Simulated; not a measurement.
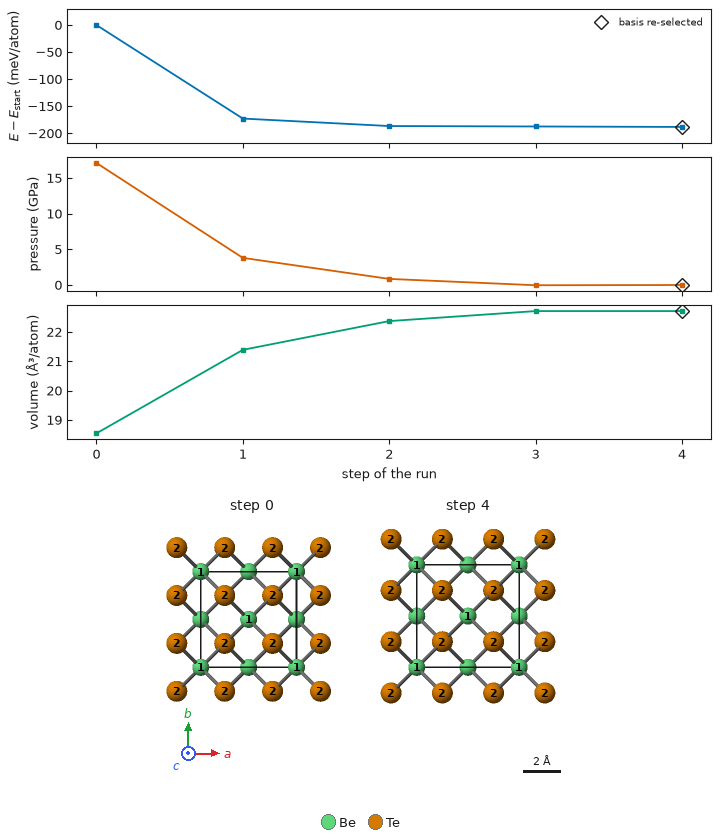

First and last geometry of a relaxation of solid BeTe (built on the zincblende type), with the history of the run. A ball-and-stick model of the conventional cell (4 times the calculation's cell), seen along the c axis. Lengths and directions refer to the drawn axes.

All numbers below come from an electronic-structure code, DFT, PBE, plane waves, PAW.

Input
```yaml
crystal:
  lattice:
    - [0.0, 2.6469200441, 2.6469200441]
    - [2.6469200441, 0.0, 2.6469200441]
    - [2.6469200441, 2.6469200441, 0.0]
  atoms:
    - { symbol: Be, position: [0.0, 0.0, 0.0] }
    - { symbol: Te, position: [0.25, 0.25, 0.25] }
kpoints:
  mp_grid: { grid: [8, 8, 8] }
hamiltonian:
  xc: pbe
scf:
  occupations: { method: fermi_dirac, width: 0.02 }
relax:
  f_tol: 0.005
  cell: {}
```

Run as
```bash
dft run input.yaml --threads 2 --pin off --max-ram 2211MiB --backend cpu --events-out ev --progress --plain --runs-dir out
```

### Did the run converge, and what did it change?

It converged. The atoms keep their places relative to the cell (all moves are under 0.005 Å). Cell: a = b = c 5.294 → 5.664 Å (+7.0 %). Volume +22.5 %. Among the contacts that change: Be1–Te2 2.292 → 2.453 Å. The space group stays F-43m (No. 216). Over 3 accepted moves (4 points after the start) the energy falls by 188 meV per atom. All forces vanish by symmetry, so only the cell relaxes. The pressure goes from 17.12 to 0.00 GPa. At 1 point the geometry stayed and the basis and grid were re-selected for the new cell (energy shift of 0.9 meV per atom at most each time). Cost: 3.3 s on 2 threads of Arm Neoverse V2, with other jobs on the host, peak memory 0.31 GiB.
